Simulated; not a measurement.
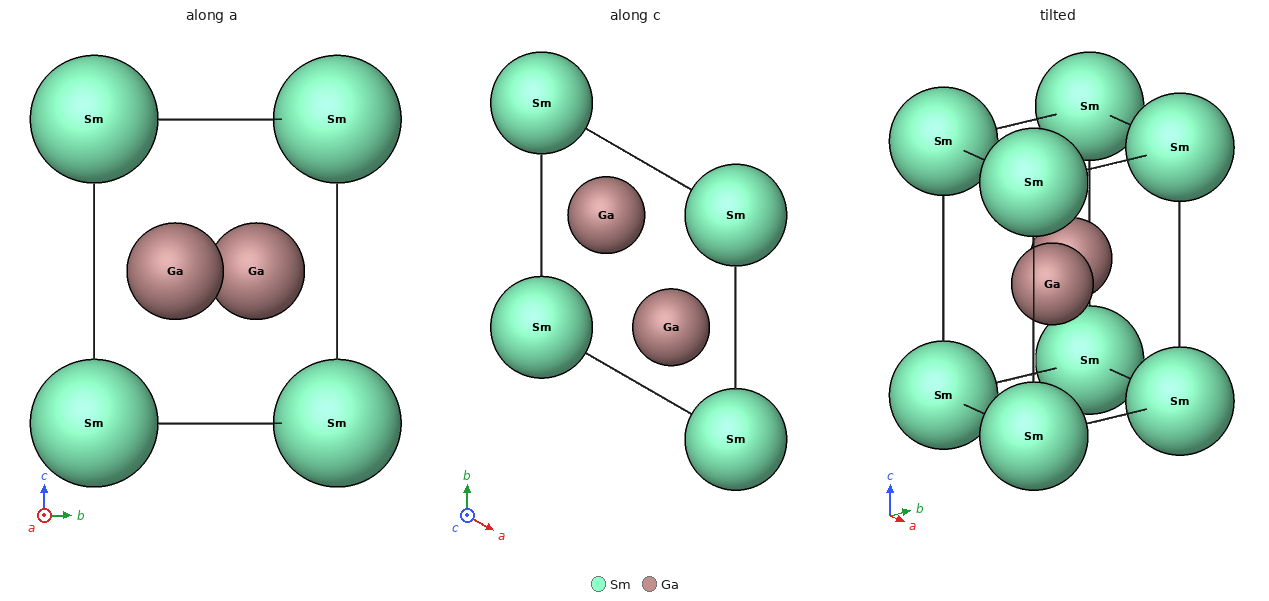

Spheres-only model, viewed along the a axis, along the c axis and slightly off an axis. The conventional unit cell is drawn as a box.

Lattice: a = 4.107 Å, b = 4.107 Å, c = 4.447 Å, α = 90.00°, β = 90.00°, γ = 120.00°.

> What ratio of elements does the structure have?

SmGa$_{2}$. The cell holds 1 Sm, 2 Ga, counting shared atoms by their share.

> What is the Hermann-Mauguin symbol of the space group?

P6/mmm (No. 191), with Sm on 1a and Ga on 2d.

> What structure family is shown?

AlB₂ type.

It derives from a structure type known for this compound. Earlier steps of the study, as a rule a relaxation of our own, may have changed the cell and positions, so they can lie some per cent off the listed ones. It was run through an electronic-structure code as a DFT input.

At this level of theory the run's own cell isn't at rest (compressed, at 10 GPa), so its distances can differ from those at equilibrium, the more so the softer the solid.

Timing: the PBE+U single point with spin-orbit coupling behind this (3 atoms in its input) needed 51 s of wall time on 4 threads of Intel Xeon Platinum 8488C (Sapphire Rapids), with a peak memory of 1.1 GiB. The host was shared, and the program was a development build.
